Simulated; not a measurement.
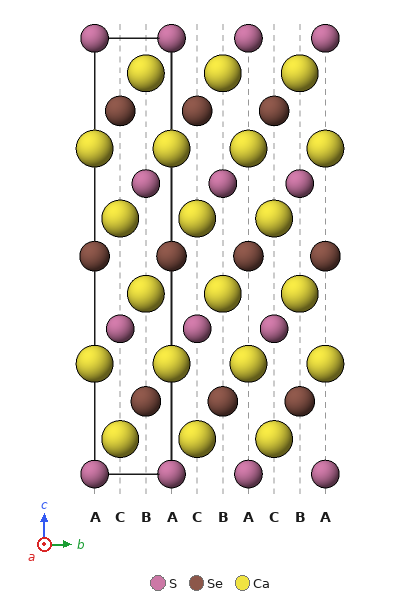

The picture looks along a close-packed row of the hexagonal mesh; c points upwards. The dashed lines mark the three columns A (0, 0), B (1/3, 2/3) and C (2/3, 1/3). The sequence starts with the first layer at or above the cell's origin.

System Ca2SeS (space group R-3m, No. 166); source of the atomic positions: the geometry relaxed with DFT, PBE, plane waves, PAW; the starting structure was generated, so it need not be a known form of this composition.

Read off the stacking sequence over one period.

Answer. S(A) – Ca(C) – Se(B) – Ca(A) – S(C) – Ca(B) – Se(A) – Ca(C) – S(B) – Ca(A) – Se(C) – Ca(B) (twelve layers in 20.23 Å).

How are the S and Se layers alone stacked?

Answer. S and Se layers alone: ABCABC, the cubic close-packed type.

Which positions between or in the S and Se layers do the other atoms fill?

Answer. Ca: six octahedral sites (per hexagonal cell).

Heights of the layers:

| layer | atoms (column) | height (Å) | to next (Å) |
| --- | --- | --- | --- |
| 1 | S(A) | 0.00 | 1.62 |
| 2 | Ca(C) | 1.62 | 1.75 |
| 3 | Se(B) | 3.37 | 1.75 |
| 4 | Ca(A) | 5.12 | 1.62 |
| 5 | S(C) | 6.74 | 1.62 |
| 6 | Ca(B) | 8.37 | 1.75 |
| 7 | Se(A) | 10.11 | 1.75 |
| 8 | Ca(C) | 11.86 | 1.62 |
| 9 | S(B) | 13.49 | 1.62 |
| 10 | Ca(A) | 15.11 | 1.75 |
| 11 | Se(C) | 16.86 | 1.75 |
| 12 | Ca(B) | 18.60 | 1.62 |

Cost: the PBE relaxation behind this (4 atoms in its input) needed 28 s of wall time on 2 threads (processor not recorded). The program was a development build.
